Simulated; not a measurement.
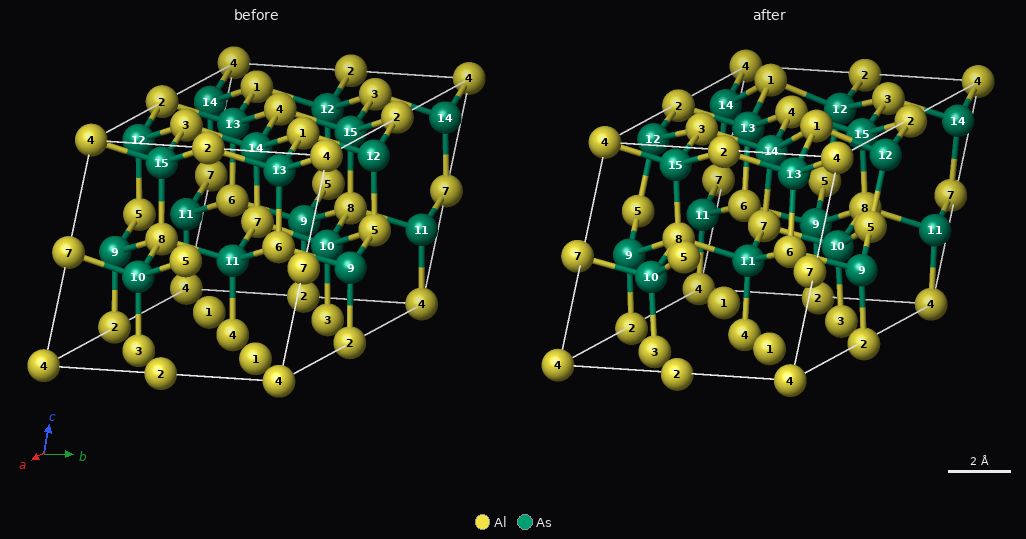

The structure of solid Al$_{8}$As$_{7}$ (a generated structure, set up in P1) (coarse preliminary run) before (left) and after (right) a relaxation, at one scale.

A ball-and-stick model of the conventional cell (2 times the calculation's cell) (origin shifted), seen slightly off an axis. Lengths and directions refer to the drawn axes.

Case: 1 of 8 As atoms taken out at random.

These are results of DFT PBE, scalar-relativistic, plane waves, PAW, not measurements. (plane-wave cutoff 420 eV; k-point mesh 2 × 2 × 2; occupations gaussian; smearing width 0.1 eV; mesh shifted by (0.5, 0.5, 0.5); no spin polarisation; cell and atoms relaxed; force threshold 0.04 eV/Å; at most 50 steps)

Describe what moved and what it gained.

Answer. Over 7 accepted moves (9 points after the start) the energy falls by 21.9 meV per atom. The largest force component goes from 0.56 to 0.013 eV/Å. Pressure: −0.75 GPa at the start and 0.04 GPa at the end. The line search rejected the trial step at point 7 of the run, counted from 0. The SCF was repeated once at an unchanged geometry on a basis and grid sized afresh for the cell, which shifted the energy by 0.1 meV per atom at most. The atom that moves furthest relative to the cell is Al5 (0.51 Å along [1 −2 1]). Largest moves by element: Al 0.51 Å, As 0.11 Å. The volume changes by −3.7 %, with a 14.030 → 13.857 Å (−1.2 %), b 8.100 → 7.999 Å (−1.2 %), c 8.100 → 8.001 Å (−1.2 %). Near-neighbour distances that change, for instance: Al7–As14 2.428 → 2.543 Å, Al1–As13 2.439 → 2.542 Å, Al5–As10 2.503 → 2.411 Å, Al6–As11 2.459 → 2.541 Å. Bond angles that change, for instance: Al6–As11–Al7 109.1° → 125.0°, Al1–As14–Al7 109.5° → 125.2°, As9–Al5–As12 107.8° → 118.4°. The space group (tolerance 0.01 Å) goes from P1 (No. 1) to R3m (No. 160). Cost: 60 s on 4 threads of Intel(R) Xeon(R) Processor @ 2.70GHz, with other jobs on the host, peak memory 0.92 GiB.

Limits of the set-up: the k-point mesh may be coarse for a cell with partly filled bands.
